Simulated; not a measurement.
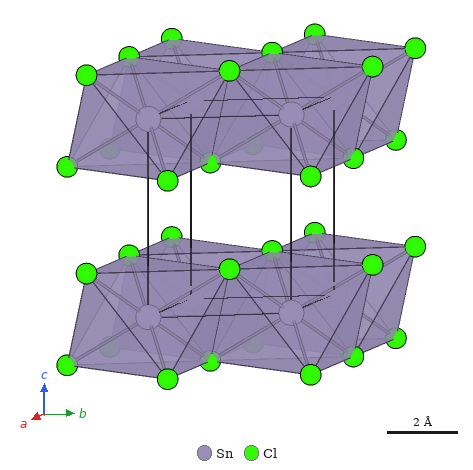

The crystal in a polyhedral representation, seen slightly off an axis. The frame is the conventional unit cell; atoms at its boundary are shown with their periodic copies. Some neighbours outside the box are added.

SnCl2, space group P-3m1 (No. 164), a = 4.25 Å, b = 4.25 Å, c = 5.79 Å, α = 90.00°, β = 90.00°, γ = 120.00°.

Results below were computed with DFT PBE+D3(BJ), scalar-relativistic, plane waves, PAW; the settings were a cutoff energy of 420 eV, a 9×9×6 sampling of the Brillouin zone, Gaussian smearing of 0.02 eV, no spin polarisation.

### How large a gap does the method give, if there is one?

A semiconductor at this level, with a gap of 2.08 eV, indirect; the smallest direct gap is 2.54 eV.

### What is the computed pressure?

The computed pressure is 0.0 GPa, close to zero.

The initial geometry was a structure type filled with these elements by a generator (whether the compound takes this form wasn't checked). Earlier steps of the study may have refined or changed the cell and positions. It was run through an electronic-structure code as a DFT input.

Run time: the PBE+D3(BJ) single point behind this (3 atoms in its input) took 46 s on one thread of Intel Xeon Platinum 8259CL (Skylake/Cascade Lake), with a peak memory of 0.6 GiB. The host was shared with other jobs. The program was a development build.
